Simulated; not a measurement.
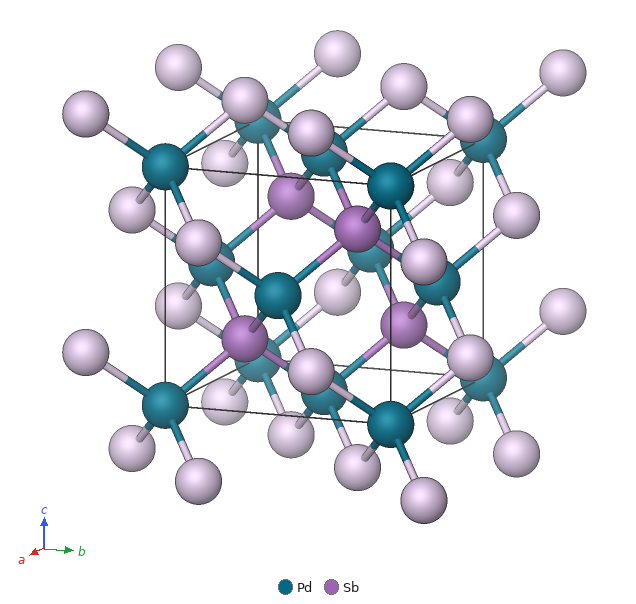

This ball-and-stick model is shown slightly off an axis. Lines trace the edges of the conventional unit cell. Every bond is drawn to its end, so some atoms lie outside the box, in fainter colours.

SbPd, zinc blende (sphalerite type), space group F-43m (No. 216), a = 6.017 Å, b = 6.017 Å, c = 6.017 Å, α = 90.00°, β = 90.00°, γ = 90.00°. Its origin is a structure type filled with these elements by a generator (whether the compound takes this form wasn't checked). Earlier steps of the study, as a rule a relaxation of our own, may have changed the cell and positions, so they can lie some per cent off the listed ones. It was the input of a calculation with the program.

This one geometry was computed with an electronic-structure code (DFT, plane waves, PAW) at five levels of theory: PBEsol, PBE, PBE with spin-orbit coupling, r2SCAN and LDA.

Question: Which level gives the highest pressure at this volume, and what does that say about its equilibrium volume?

Answer: Highest: PBE (0.0 GPa) and PBE with spin-orbit coupling (0.0 GPa), which points to the largest equilibrium volume. Lowest, with the smallest volume: LDA (-5.6 GPa). Levels within 0.5 GPa of each other can't be told apart.

Question: How does the band gap change with the level of theory?

Answer: All levels give a metal.

Question: Collect the results in a table.

Answer:
| level | cutoff (eV) | k-mesh of the run's cell | gap (eV) | pressure (GPa) |
| --- | --- | --- | --- | --- |
| PBEsol | 420 | 12×12×12 | metal | -3.5 |
| PBE | 420 | 12×12×12 | metal | 0.0 |
| PBE with spin-orbit coupling | 420 | 12×12×12 | metal | 0.0 |
| r2SCAN | 500 | 12×12×12 | metal | -2.1 |
| LDA | 420 | 12×12×12 | metal | -5.6 |

Gaps are taken on the k-mesh, the band path or extra points of each run.

Wall-clock times with 2 atoms in the input: PBEsol single point, 4.4 s; LDA single point, 4.9 s; r2SCAN single point, 13 s; PBE single point, 27 s; PBE single point with spin-orbit coupling, 29 s. They ran on 2 threads of Arm Neoverse V1. Launch command: `dft run input.yaml --threads 2 --pin off --max-ram 2662MiB --backend cpu --events-out ev --progress --plain --runs-dir out`. Each time covers all that its run computed. The hosts were shared with other jobs. The program was a development build.
